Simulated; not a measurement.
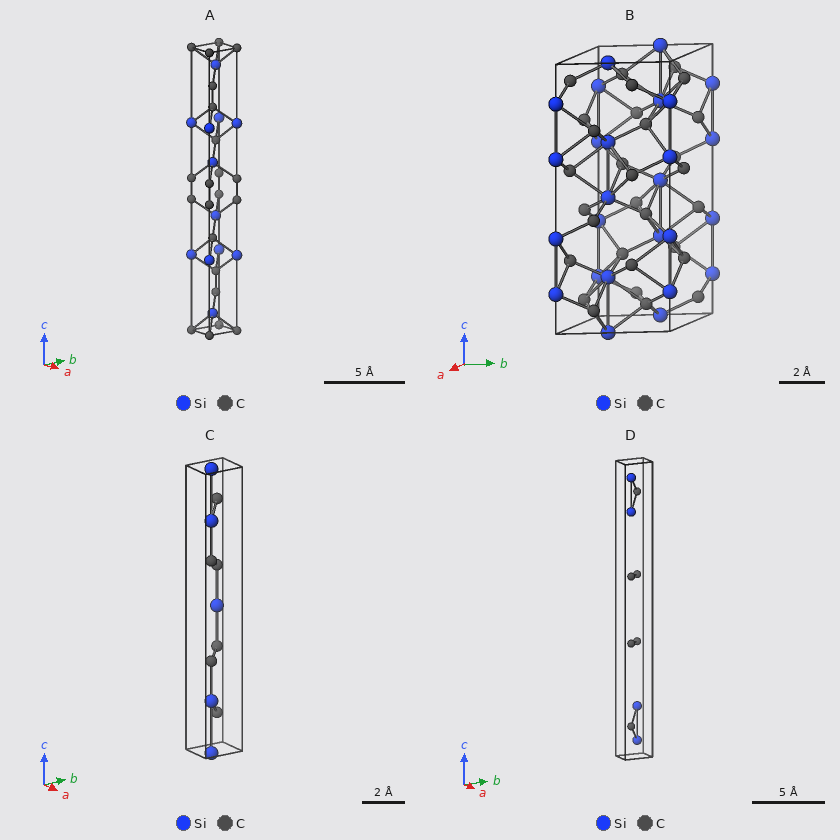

Four structures of Si2C3, each relaxed to rest (conventional cells in solid outline, small ones repeated, each panel with its own scale). Method: DFT PBE, scalar-relativistic, plane waves, PAW, without spin polarisation.

> What are the structures shown?

A: 15 atoms a cell on a rhombohedral (trigonal R) lattice, R-3m; B: 30 atoms a cell on a rhombohedral (trigonal R) lattice, R-3c; C: 10 atoms a cell on a primitive hexagonal lattice, P-6m2; D: 10 atoms a cell on a primitive hexagonal lattice, P-3m1.

> Which of these is lowest in energy, and how far above it do the others lie?

A, then D (+132 meV/atom), C (+149 meV/atom) and B (+656 meV/atom), energies at zero smearing.

> Collect the results in a table.

| panel | structure | E − E(lowest) (meV/atom) | volume (Å³/atom) | gap (eV) |
| --- | --- | --- | --- | --- |
| A | R-3m | 0 | 8.7 | metal |
| D | P-3m1 | 132 | 12.8 | metal |
| C | P-6m2 | 149 | 9.2 | metal |
| B | R-3c | 656 | 9.5 | metal |

Some of these may be structure types tried for this composition rather than known phases, and the most stable form need not be among them. Gaps are taken on the k-mesh, the band path or extra points of each run.

Run times: 4 timed runs behind this (PBE cell relaxation; inputs of 5 to 10 atoms) needed 2.1 to 5 min of wall time each, on one thread of Arm Neoverse V2 or Intel Xeon at 2.7 GHz. Launch command: `dft run input.yaml --threads 1 --pin off --max-ram 2560MiB --backend cpu --events-out ev --progress --plain --runs-dir out`. The hosts were shared, and the program was a development build.
